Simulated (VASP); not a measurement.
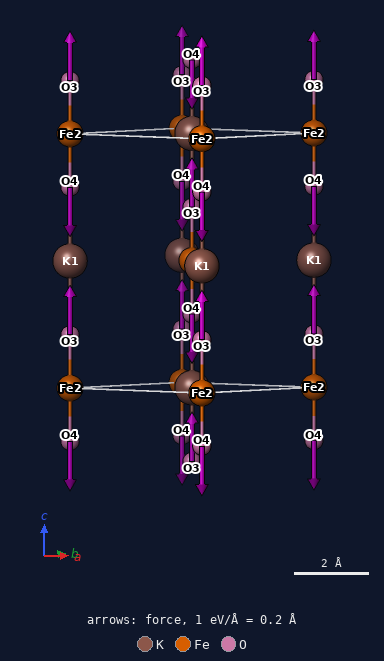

Starting geometry of solid KFeO2 (a generated structure, set up in I4/mmm) with the computed forces as purple arrows. The picture is a ball-and-stick view of the conventional cell (2 times the calculation's cell), seen from a free direction. Lengths and directions refer to the drawn axes.

The run lets cell and atoms move.

All numbers below come from Kohn-Sham DFT of a periodic cell, PBE, VASP PAW PBE potentials, recommended (VASP 6.6.1).

Input file:
```
ALGO = Fast ; EDIFF = 1E-4
EDIFFG = -0.08 ; ENCUT = 520
GGA = PE ; IBRION = 2
ISIF = 3 ; ISMEAR = 0
ISPIN = 2 ; LASPH = True
LCHARG = False ; LMAXMIX = 4
LORBIT = 11 ; LREAL = False
LWAVE = False ; MAGMOM = 0 3 0 0
NELM = 60 ; NSW = 24
PREC = Normal ; SIGMA = 0.15
```

Launched with:
```bash
cat potpaw_PBE.64/K_sv/POTCAR potpaw_PBE.64/Fe/POTCAR potpaw_PBE.64/O/POTCAR > POTCAR
mpirun -np 1 vasp_std > vasp.out
```

**Is this structure relaxed? If not, where do the atoms go?**

It isn't relaxed: the largest force vector, on O atoms, is 6.92 eV/Å. Measured relative to the changing cell, the final displacements run against the starting forces (cosine between the two patterns −1.00). The largest moves relative to the cell, 0.14 Å, are those of O3 and O4. O4 goes along +c. Fe and K stay in place. The volume changes by +28.9 %, with a = b 4.732 → 4.890 Å (+3.3 %), c 6.959 → 8.400 Å (+20.7 %). Near-neighbour distances that change, for instance: K1–O3 2.026 → 2.581 Å, Fe2–O3 1.454 → 1.619 Å, K1–Fe2 3.346 → 3.458 Å. The space group stays I4/mmm (No. 139). The energy falls by 3.964 eV per cell of the calculation in 23 geometry steps. Largest force component: 6.9 eV/Å at the start, 0.037 eV/Å at the end. Pressure: 41.64 GPa at the start and 0.03 GPa at the end. At step 1 the optimiser overshot: the energy rose above the start, and later steps came back. The volume changes by over a tenth within one run on a fixed set of plane waves, so the end point should be relaxed again from the new cell.

Limits of the set-up: only the magnetic order of this start and cell was tried (total moment 1.0 μB per cell).

Timing: the PBE cell relaxation behind this (4 atoms in its input) took 12 min (wall time) on one MPI rank of Intel Xeon Platinum 8375C (Ice Lake). The host was shared, so the time is rough.
